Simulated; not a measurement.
# What a change does: single-point calculation on CoO

System: CoO (Pm-3m, 4 atoms in the cell).
Method of run A: DFT PBEsol+U, scalar-relativistic, plane waves, PAW, Ueff = 4 eV on Co d, spin-polarised.

The structure was built on a prototype by a generator; it need not be a known phase. Text and figures count atoms from 1; the logs count them from 0 in places.

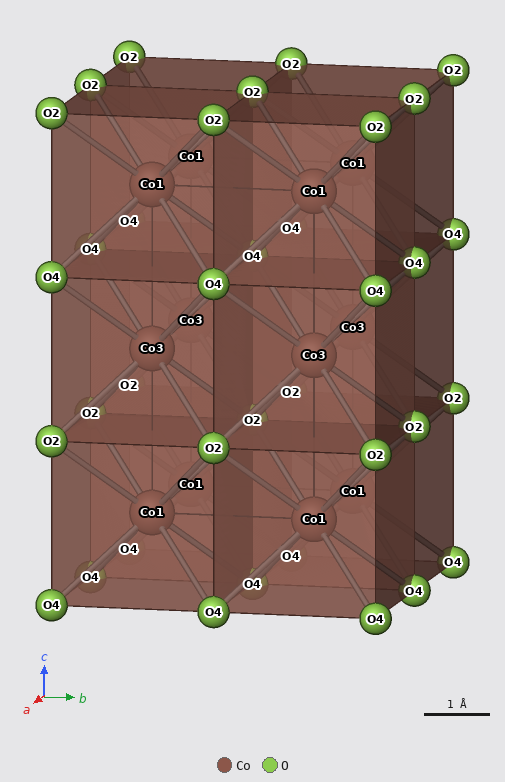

Fig. 1: The structure (polyhedral view of the cell of the calculation, seen slightly off an axis; polyhedra are completed across the faces of the cell; atoms are numbered from 1 in the order of the input). An atom can appear more than once, as a periodic image.

### The input, run A
```yaml
crystal:
  lattice:
    - [2.5724608895, 0.0, 0.0]
    - [0.0, 2.5724608895, 0.0]
    - [0.0, 0.0, 5.144921779]
  atoms:
    - { symbol: Co, position: [0.0, 0.0, 0.0], spin: 3.0 }
    - { symbol: O, position: [0.5, 0.5, 0.25] }
    - { symbol: Co, position: [0.0, 0.0, 0.5], spin: -3.0 }
    - { symbol: O, position: [0.5, 0.5, 0.75] }
basis:
  ecutwfc: 420
kpoints:
  mp_grid: { grid: [16, 16, 8] }
hamiltonian:
  xc: pbesol
  hubbard: { sites: [{ species: Co, l: d, u_eff: 4.0 }] }
scf:
  occupations: { method: gaussian, width: 0.05 }
output:
  forces: true
  stress: true
  eigenvalues: true
  populations: true
magnetization:
  spin_polarized: true
```

Launched with:
```bash
dft run input.yaml --threads 1 --pin off --max-ram 2560MiB --backend cpu --events-out ev --progress --plain --runs-dir out
```

Hardware: 1 thread of Arm Neoverse V1, 24 GiB of memory available, shared host.

### Output, shortened to warnings, some set-up lines, iterations and results (run A)
```
Basis set: ecut = 420 eV, 677 PW (Γ), exchange–correlation on 36×36×72 points (8 copies of the dense FFT grid, shifted against one another)
Symmetry: 16 space group operations
k-points: 225 of 2048
Initial density: superposition of atomic densities (chi_scale 0.1, normalization cell, long waves kept (reshape's long-wave potential 0.00 eV rms))
[...]
SCF iter   1: F=—  HF=-11304.315424 eV  |F-HF|=—  |Δ(HF+E_count)|=         —  Δρ=3.42e-1 (↑3.42e-1 ↓3.42e-1)  dr2=9.26e1  dr2_m=1.20e1  M=0.000 μB ∫|m|=2.135 μB  β_m=0.30  …
SCF iter   2: F=—  HF=-11299.101945 eV  |F-HF|=—  |Δ(HF+E_count)|=    5.21e0  Δρ=1.14e-1 (↑1.14e-1 ↓1.14e-1)  dr2=5.92e0  dr2_m=1.00e0  M=0.000 μB ∫|m|=5.250 μB  β_m=1.00  …
SCF iter   3: F=—  HF=-11298.673886 eV  |F-HF|=—  |Δ(HF+E_count)|=   4.28e-1  Δρ=5.39e-2 (↑5.39e-2 ↓5.39e-2)  dr2=1.10e0  dr2_m=9.11e-2  M=0.000 μB ∫|m|=5.180 μB  β_m=0.30  …
SCF iter   4: F=—  HF=-11299.879032 eV  |F-HF|=—  |Δ(HF+E_count)|=    1.21e0  Δρ=2.53e-2 (↑2.53e-2 ↓2.53e-2)  dr2=2.92e-1  dr2_m=8.56e-2  M=0.000 μB ∫|m|=5.014 μB  β_m=0.30  …
SCF iter   5: F=—  HF=-11300.470577 eV  |F-HF|=—  |Δ(HF+E_count)|=   5.92e-1  Δρ=1.79e-2 (↑1.79e-2 ↓1.79e-2)  dr2=8.51e-2  dr2_m=4.13e-2  M=0.000 μB ∫|m|=5.210 μB  β_m=0.57  …
SCF iter   6: F=—  HF=-11301.105128 eV  |F-HF|=—  |Δ(HF+E_count)|=   6.35e-1  Δρ=1.30e-2 (↑1.30e-2 ↓1.30e-2)  dr2=7.88e-2  dr2_m=2.37e-2  M=0.000 μB ∫|m|=5.298 μB  β_m=0.78  …
SCF iter   7: F=—  HF=-11301.297331 eV  |F-HF|=—  |Δ(HF+E_count)|=   1.92e-1  Δρ=6.21e-3 (↑6.21e-3 ↓6.21e-3)  dr2=3.78e-2  dr2_m=2.74e-3  M=0.000 μB ∫|m|=5.367 μB  β_m=0.79  …
SCF iter   8: F=—  HF=-11301.289462 eV  |F-HF|=—  |Δ(HF+E_count)|=   7.87e-3  Δρ=1.48e-3 (↑1.48e-3 ↓1.48e-3)  dr2=1.75e-3  dr2_m=2.91e-4  M=0.000 μB ∫|m|=5.344 μB  β_m=0.83  …
SCF iter   9: F=—  HF=-11301.289303 eV  |F-HF|=—  |Δ(HF+E_count)|=   1.59e-4  Δρ=6.13e-4 (↑6.13e-4 ↓6.13e-4)  dr2=1.95e-4  dr2_m=7.29e-6  M=0.000 μB ∫|m|=5.338 μB  β_m=0.91  …
SCF iter  10: F=—  HF=-11301.289297 eV  |F-HF|=—  |Δ(HF+E_count)|=   5.61e-6  Δρ=2.40e-4 (↑2.40e-4 ↓2.40e-4)  dr2=2.51e-5  dr2_m=9.30e-6  M=0.000 μB ∫|m|=5.338 μB  β_m=0.81  …
SCF iter  11: F=—  HF=-11301.289294 eV  |F-HF|=—  |Δ(HF+E_count)|=   3.12e-6  Δρ=7.47e-5 (↑7.47e-5 ↓7.47e-5)  dr2=1.25e-6  dr2_m=1.29e-6  M=0.000 μB ∫|m|=5.339 μB  β_m=0.91  …
SCF iter  12: F=-11301.289294 eV  HF=-11301.289294 eV  |F-HF|=1.35e-8  |Δ(HF+E_count)|=   2.57e-7  Δρ=6.05e-6 (↑6.05e-6 ↓6.05e-6)  dr2=2.25e-8  dr2_m=5.61e-9  M=0.000 μB …
SCF iter  13: F=-11301.289294 eV  HF=-11301.289294 eV  |F-HF|=1.98e-10  |Δ(HF+E_count)|=   1.07e-9  Δρ=9.29e-7 (↑9.29e-7 ↓9.29e-7)  dr2=6.97e-10  dr2_m=9.00e-11  M=0.000 μB …
SCF 1 converged in 13 iterations: F = -11301.289294 eV  dr2 = 6.97e-10
SCF converged after 13 iterations
an eigenvalue changed by more than its tolerance at an iteration that met the thresholds in force, so the SCF went on 1 time: the last check found none over its tolerance
Magnetization: 0.0000 μB (23.0000 up, 23.0000 down)
Absolute magnetization: 5.3349 μB (∫|ρ↑−ρ↓|, with the PAW one-centre terms)
Spin contamination: 2.8539 ħ² per cell (⟨S²⟩ above its minimum at these occupations)
Per-site moments (μB) at R_I (Å): [(2.509015425793541, 0.9189742982264267), (-1.0875288485452947e-16, 0.9189742982264267), (-2.509015425793541, 0.9189742982264267), (1.210449545837116e-16, 0.9189742982264267)]
Free energy (F): -11301.289294 eV
Harris-Foulkes:  -11301.289294 eV  (|F-HF|=1.98e-10)
Internal energy: -11301.289294 eV  (E = F + TS)
E sigma→0 (E₀):  -11301.289294 eV
Fermi energy:    16.326510 eV
--- Per-component energies (eV) ---
  E_band       = -539.600588
  E_kinetic    = 1238.485423
  E_local      = -6386.650433  (includes V_loc(G=0)·N_el)
  E_nonlocal   = 1032.021951
  E_hartree    = 2621.799087
  E_xc         = -454.908699
  E_vxc        = -587.701042  (∫ρ·V_xc dr)
  E_hubbard    = 1.733178  (on-site DFT+U / exact-exchange correction)
  E_vhub       = -25.985530  (the Hubbard potential's part of the band-sum identity)
  E_paw        = -3276.798573  (= ΣΔE_a)
  E_vpaw       = -1053.374855  (= ΣTr[D̂ρ^β])
  E_aug_tail   = 0.004911  (compensation charges beyond the density's cutoff)
  E_ewald      = -6077.423553
  E_core_change = 0.447414  (= ΣΔE_core)
  E_smearing   = -0.000000  (= −TS)
  E_closure    = 0.000000  (closes the sum)
  Σ components = -11301.289294   (vs F -11301.289294, Δ=0.00e0)
--- Forces (eV/Å), atoms counted from 1 ---
  atom   1  Co    -0.00000000     0.00000000     0.00000000
  atom   2  O      0.00000000     0.00000000    -0.00000000
  atom   3  Co    -0.00000000     0.00000000     0.00000000
  atom   4  O      0.00000000    -0.00000000     0.00000000
  max |Σ_I F_I| component: 2.68e-29 eV/Å
--- Stress (GPa, compression-positive) ---
        8.254209       0.000000       0.000000
        0.000000       8.254209       0.000000
        0.000000       0.000000      10.156930
  P = ⅓ Tr σ = 8.8884 GPa (88.884 kbar)
Occupation matrices written to [file]
--- Löwdin populations: 4 sites ---
  site symbol       q [e]    m [muB]
     0     Co     15.8909     2.5495
     1      O      6.9700     0.0000
     2     Co     15.8909    -2.5495
     3      O      6.9700     0.0000
  spilling = 0.006047 (of n_electrons = 46.000000)
```

The input of run B differs as follows (lines with − go, lines with + come):
```diff
-  hubbard: { sites: [{ species: Co, l: d, u_eff: 4.0 }] }
+  hubbard: { sites: [{ species: Co, l: d, u_eff: 1.0 }] }
+  write_density: true
+  write_potential: true
+  elf: true
+  volumetric_format: npy
```

What does this change do to the results?

The total energies belong to different models, so their difference says nothing on which is more stable or more accurate. The gap on the mesh goes from 2.12 to 0.41 eV. The pressure goes from 8.89 to 1.95 GPa. The SCF takes 19 iterations against 13.

### Output, shortened to warnings, some set-up lines, iterations and results (run B)
```
Basis set: ecut = 420 eV, 677 PW (Γ), exchange–correlation on 36×36×72 points (8 copies of the dense FFT grid, shifted against one another)
Symmetry: 16 space group operations
k-points: 225 of 2048
Initial density: superposition of atomic densities (chi_scale 0.1, normalization cell, long waves kept (reshape's long-wave potential 0.00 eV rms))
[...]
SCF iter   1: F=—  HF=-11309.479505 eV  |F-HF|=—  |Δ(HF+E_count)|=         —  Δρ=3.69e-1 (↑3.69e-1 ↓3.69e-1)  dr2=1.03e2  dr2_m=1.54e1  M=0.000 μB ∫|m|=1.705 μB  β_m=0.30  …
SCF iter   2: F=—  HF=-11303.318355 eV  |F-HF|=—  |Δ(HF+E_count)|=    6.16e0  Δρ=1.22e-1 (↑1.22e-1 ↓1.22e-1)  dr2=7.92e0  dr2_m=7.47e-1  M=0.000 μB ∫|m|=5.027 μB  β_m=1.00  …
SCF iter   3: F=—  HF=-11301.914116 eV  |F-HF|=—  |Δ(HF+E_count)|=    1.40e0  Δρ=4.81e-2 (↑4.81e-2 ↓4.81e-2)  dr2=1.05e0  dr2_m=1.78e-2  M=0.000 μB ∫|m|=4.881 μB  β_m=0.30  …
SCF iter   4: F=—  HF=-11302.306401 eV  |F-HF|=—  |Δ(HF+E_count)|=   3.92e-1  Δρ=3.66e-2 (↑3.66e-2 ↓3.66e-2)  dr2=8.94e-1  dr2_m=1.57e-1  M=0.000 μB ∫|m|=4.543 μB  β_m=0.30  …
SCF iter   5: F=—  HF=-11302.365238 eV  |F-HF|=—  |Δ(HF+E_count)|=   5.88e-2  Δρ=1.44e-2 (↑1.44e-2 ↓1.44e-2)  dr2=2.09e-2  dr2_m=3.84e-2  M=0.000 μB ∫|m|=4.807 μB  β_m=1.00  …
[... 10 lines ...]
SCF iter  16: F=—  HF=-11302.813200 eV  |F-HF|=—  |Δ(HF+E_count)|=   1.02e-5  Δρ=1.18e-4 (↑1.18e-4 ↓1.18e-4)  dr2=8.53e-6  dr2_m=2.91e-7  M=0.000 μB ∫|m|=4.995 μB  β_m=0.77  …
SCF iter  17: F=—  HF=-11302.813201 eV  |F-HF|=—  |Δ(HF+E_count)|=   1.58e-6  Δρ=7.44e-5 (↑7.44e-5 ↓7.44e-5)  dr2=3.87e-6  dr2_m=2.82e-7  M=0.000 μB ∫|m|=4.994 μB  β_m=0.86  …
SCF iter  18: F=—  HF=-11302.813201 eV  |F-HF|=—  |Δ(HF+E_count)|=   6.73e-7  Δρ=1.45e-5 (↑1.45e-5 ↓1.45e-5)  dr2=1.89e-7  dr2_m=3.84e-9  M=0.000 μB ∫|m|=4.995 μB  β_m=0.93  …
SCF iter  19: F=-11302.813201 eV  HF=-11302.813201 eV  |F-HF|=2.40e-8  |Δ(HF+E_count)|=   1.02e-9  Δρ=5.26e-6 (↑5.26e-6 ↓5.26e-6)  dr2=3.05e-8  dr2_m=1.69e-10  M=0.000 μB …
SCF 1 converged in 19 iterations: F = -11302.813201 eV  dr2 = 3.05e-8
SCF converged after 19 iterations
Magnetization: 0.0000 μB (23.0000 up, 23.0000 down)
Absolute magnetization: 4.9914 μB (∫|ρ↑−ρ↓|, with the PAW one-centre terms)
Spin contamination: 2.6343 ħ² per cell (⟨S²⟩ above its minimum at these occupations)
Per-site moments (μB) at R_I (Å): [(2.334717925929377, 0.9189742982264267), (-8.039174308736145e-17, 0.9189742982264267), (-2.334717925929377, 0.9189742982264267), (9.528282607567953e-17, 0.9189742982264267)]
Free energy (F): -11302.813201 eV
Harris-Foulkes:  -11302.813201 eV  (|F-HF|=2.40e-8)
Internal energy: -11302.813201 eV  (E = F + TS)
E sigma→0 (E₀):  -11302.813201 eV
Fermi energy:    16.478913 eV
--- Per-component energies (eV) ---
  E_band       = -515.826704
  E_kinetic    = 1239.237055
  E_local      = -6393.165940  (includes V_loc(G=0)·N_el)
  E_nonlocal   = 1032.139526
  E_hartree    = 2627.638864
  E_xc         = -454.826605
  E_vxc        = -587.613039  (∫ρ·V_xc dr)
  E_hubbard    = 0.603611  (on-site DFT+U / exact-exchange correction)
  E_vhub       = -6.256001  (the Hubbard potential's part of the band-sum identity)
  E_paw        = -3277.468448  (= ΣΔE_a)
  E_vpaw       = -1055.461685  (= ΣTr[D̂ρ^β])
  E_aug_tail   = 0.004876  (compensation charges beyond the density's cutoff)
  E_ewald      = -6077.423553
  E_core_change = 0.447414  (= ΣΔE_core)
  E_smearing   = -0.000000  (= −TS)
  E_closure    = -0.000000  (closes the sum)
  Σ components = -11302.813201   (vs F -11302.813201, Δ=0.00e0)
--- Forces (eV/Å), atoms counted from 1 ---
  atom   1  Co     0.00000000    -0.00000000     0.00000000
  atom   2  O      0.00000000     0.00000000    -0.00000000
  atom   3  Co    -0.00000000     0.00000000     0.00000000
  atom   4  O      0.00000000     0.00000000     0.00000000
  max |Σ_I F_I| component: 2.52e-29 eV/Å
--- Stress (GPa, compression-positive) ---
        1.074943       0.000000       0.000000
        0.000000       1.074943       0.000000
        0.000000       0.000000       3.694465
  P = ⅓ Tr σ = 1.9481 GPa (19.481 kbar)
Occupation matrices written to [file]
--- Löwdin populations: 4 sites ---
  site symbol       q [e]    m [muB]
     0     Co     15.9819     2.3609
     1      O      6.8842    -0.0000
     2     Co     15.9819    -2.3609
     3      O      6.8842    -0.0000
  spilling = 0.005822 (of n_electrons = 46.000000)
```

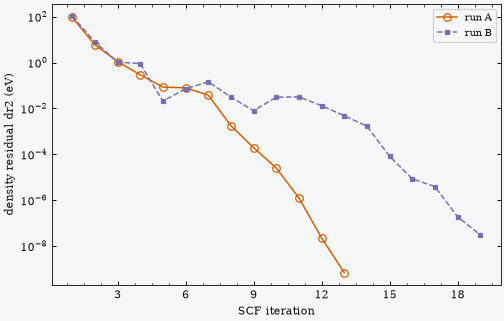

Fig. 2: Convergence of the two runs: density residual dr2 against the SCF iteration. Run A takes 13 iterations in all, and run B takes 19.

### The two runs side by side

| quantity | run A | run B |
| --- | --- | --- |
| outcome | converged | converged |
| free energy per atom (eV) | −2825.3223 | −2825.7033 |
| gap on the mesh (eV) | 2.12 | 0.41 |
| net moment of the cell (μB) | 0.00 | 0.00 |
| absolute moment of the cell (μB) | 5.33 | 4.99 |
| pressure (GPa) | 8.89 | 1.95 |
| largest force (eV/Å) | 0.000 | 0.000 |
| SCF iterations | 13 | 19 |
| irreducible k-points | 225 | 225 |
| plane waves at Γ | 677 | 677 |
| wall time (shared host) | 37 s | 40 s |

For both runs: The electronic state found may not be the lowest one. For run A: The cell is under a pressure of 8.9 GPa at this level, so it is not at its volume of zero pressure.
